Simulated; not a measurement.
System: ZrCdF₆, space group Fm-3m (No. 225) (cell built by us, not taken from a database).

Input file:
```
crystal:
  lattice:
    - [0.0, 4.2769167242, 4.2769167242]
    - [4.2769167242, 0.0, 4.2769167242]
    - [4.2769167242, 4.2769167242, 0.0]
  atoms:
    - { symbol: Zr, position: [0.5, 0.5, 0.5] }
    - { symbol: Cd, position: [0.0, 0.0, 0.0] }
    - { symbol: F, position: [0.7366601151, 0.2633398849, 0.2633398849] }
    - { symbol: F, position: [0.2633398849, 0.7366601151, 0.7366601151] }
    - { symbol: F, position: [0.2633398849, 0.7366601151, 0.2633398849] }
    - { symbol: F, position: [0.7366601151, 0.2633398849, 0.7366601151] }
    - { symbol: F, position: [0.2633398849, 0.2633398849, 0.7366601151] }
    - { symbol: F, position: [0.7366601151, 0.7366601151, 0.2633398849] }
basis:
  ecutwfc: 420
kpoints:
  mp_grid: { grid: [6, 6, 6] }
hamiltonian:
  xc: pbe
scf:
  occupations: { method: fixed }
output:
  forces: true
  stress: true
  eigenvalues: true
elastic:
  mode: relaxed_ion
  stencil: two_point
```

Run as:
```bash
dft run input.yaml --threads 1 --pin off --max-ram 2048MiB --backend cpu --events-out ev --progress --plain --runs-dir out
```

Method: elastic stress-strain coefficients at zero temperature from small strains of the given cell, Voigt order xx yy zz yz xz xy, Cartesian axes of the cell vectors; plane waves with PAW datasets, Γ-centred k mesh. Level: PBE, no spin polarisation.

```tsv
setting	value
wave cutoff	420 eV
k mesh	6×6×6
occupations	fixed
ions	relaxed
strain amplitude	0.002
```

Describe the result: the Young's modulus as a function of direction in the xy, xz and yz planes.

Over all directions E runs from 25 to 136 GPa, a ratio of 5.5, a strong anisotropy. E is 136 GPa along x, y and z alike, and 25 GPa along the body diagonal x + y + z. The Hill averages are K = 65 GPa and G = 21 GPa, Poisson's ratio 0.35; K/G = 3.09.

Stiffness matrix C (GPa), Voigt order:
```csv
,xx,yy,zz,yz,xz,xy
xx,143.4,25.2,25.2,0.0,0.0,0.0
yy,25.2,143.4,25.2,0.0,0.0,0.0
zz,25.2,25.2,143.4,0.0,0.0,0.0
yz,0.0,0.0,0.0,8.6,0.0,0.0
xz,0.0,0.0,0.0,0.0,8.6,0.0
xy,0.0,0.0,0.0,0.0,0.0,8.6
```

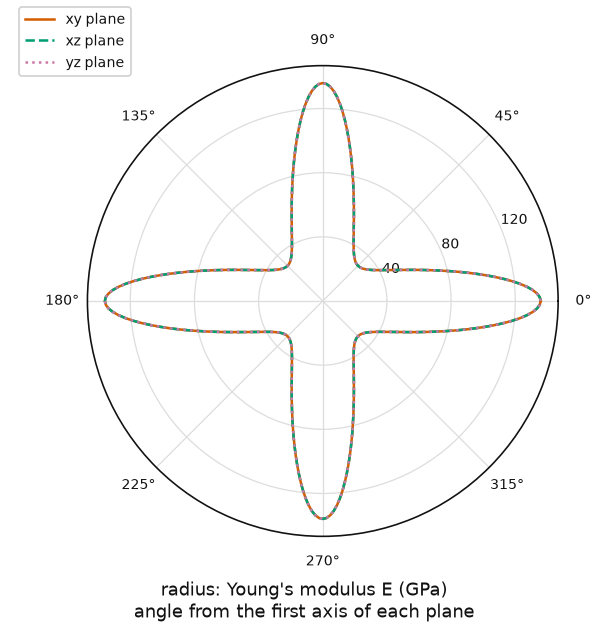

Cost: the PBE elastic-constant run behind this (8 atoms in its input) took 4.3 min of wall time on one thread of Intel Xeon Platinum 8259CL (Skylake/Cascade Lake), with a peak memory of 0.67 GiB. The host was shared, and the program was a development build.
